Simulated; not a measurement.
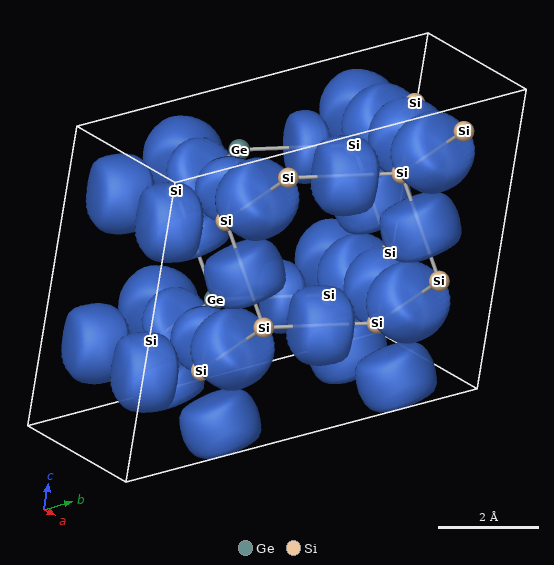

*Si7Ge. Isosurface of the ELF at 0.7 (blue), seen slightly off an axis. Core shells and regions of very low density are left out. Sticks mark near contacts.*

Space group Amm2; a generated structure, not necessarily the stable one.

All numbers below come from DFT PBEsol, scalar-relativistic, plane waves, PAW.

In a PAW calculation such maps are meaningful between the atoms, not at the nuclei.

```
Ge Si
1.0
     0.00040    5.45958    5.45903
     5.45958    0.00040    5.45903
     5.45998    5.45998    0.00000
Ge Si
2 14
Direct
  0.37502 0.37502 0.37498
  0.37502 0.37502 0.87498
  0.37503 0.87493 0.37502
  0.37503 0.87493 0.87502
  0.87493 0.37503 0.37502
  0.87493 0.37503 0.87502
  0.87498 0.87498 0.37502
  0.87498 0.87498 0.87502
  0.24729 0.24729 0.25271
  0.24729 0.24729 0.75271
  0.24853 0.75411 0.24868
  0.24853 0.75411 0.74868
  0.75411 0.24853 0.24868
  0.75411 0.24853 0.74868
  0.75010 0.75010 0.24990
  0.75010 0.75010 0.74990
```

Q: Where are the electrons localised?

A: The surface consists of eight regions between bonded Ge–Si atoms (shared pairs) and 24 regions between bonded Si–Si atoms (shared pairs), counted in one cell of 16 atoms. Any copies at cell faces, edges or corners count once.

Values along some short contacts:
Si–Si (2.35 Å): the ELF peaks at about 0.95 between the atoms: localised, covalent bonding. Si–Ge (2.38 Å): the ELF peaks at about 0.90 between the atoms (a covalent bond).

Time and hardware: a run of the calculation behind this (16 atoms in its input) took 51 s of wall time on 4 threads of Intel Xeon at 2.5 GHz (Skylake/Cascade Lake), with a peak memory of 1.1 GiB. The command was `dft run input.yaml --threads 4 --pin off --max-ram 10240MiB --backend cpu --events-out ev --progress --plain --runs-dir out`. The host was shared, and the program was a development build.
